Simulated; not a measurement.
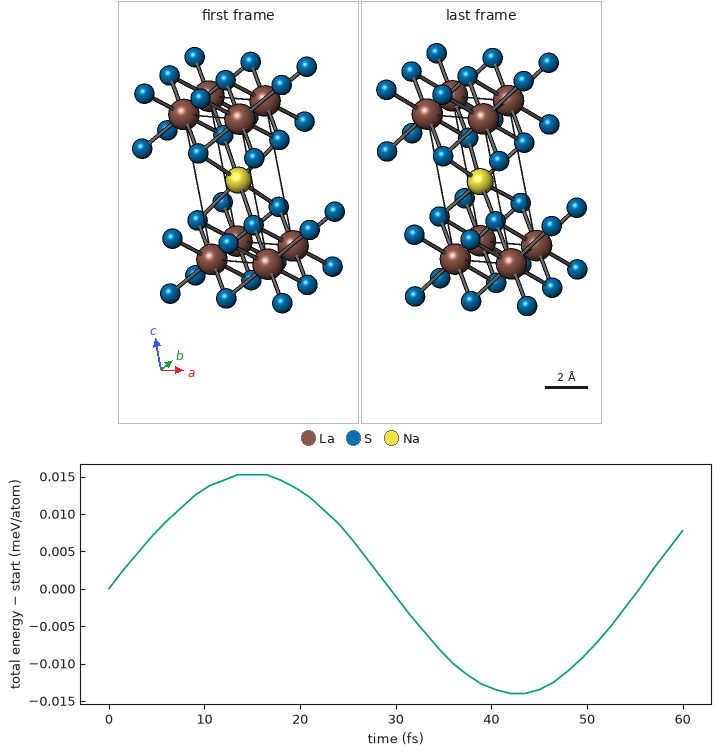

First-principles dynamics of a 4-atom cell of NaLaS2, 60 fs long. The picture is a ball-and-stick view of the simulation cell, seen from a free direction. Bonds to atoms that aren't drawn are left out.

These are results of DFT, PAW plane waves, PBE, not measurements. Run with plane-wave cutoff 420 eV; k-point mesh 4 × 4 × 2; cold smearing 0.15 eV; constant energy (NVE); velocities drawn for 300 K; time step 1.5 fs.

Question: How well is the energy conserved, and can the run be trusted?

Answer: The total energy stays between −0.014 and 0.015 meV per atom of its start. A straight-line fit has a slope that amounts to −0.02 meV per atom over 60 fs (under 0.1 % of the mean kinetic energy), and the ripple about it is 0.2 % of the kinetic energy's fluctuation. With a drift under 2 % and a ripple under 7 %, the integration is accurate. The mean temperature in the second half is 259 K (standard deviation 36 K). The potential energy still changes at the end, so equilibrium isn't shown. The potential energy in the second half lies on average 4.0 meV per atom above the first frame.

The run behind this (4 atoms in its input) took 34 s on 2 threads of Arm Neoverse V2, with a peak memory of 0.35 GiB. Command: `dft run input.yaml --threads 2 --pin off --max-ram 2560MiB --backend cpu --events-out ev --progress --plain --runs-dir out`. The host was shared, so the time is rough. The program was a development build.
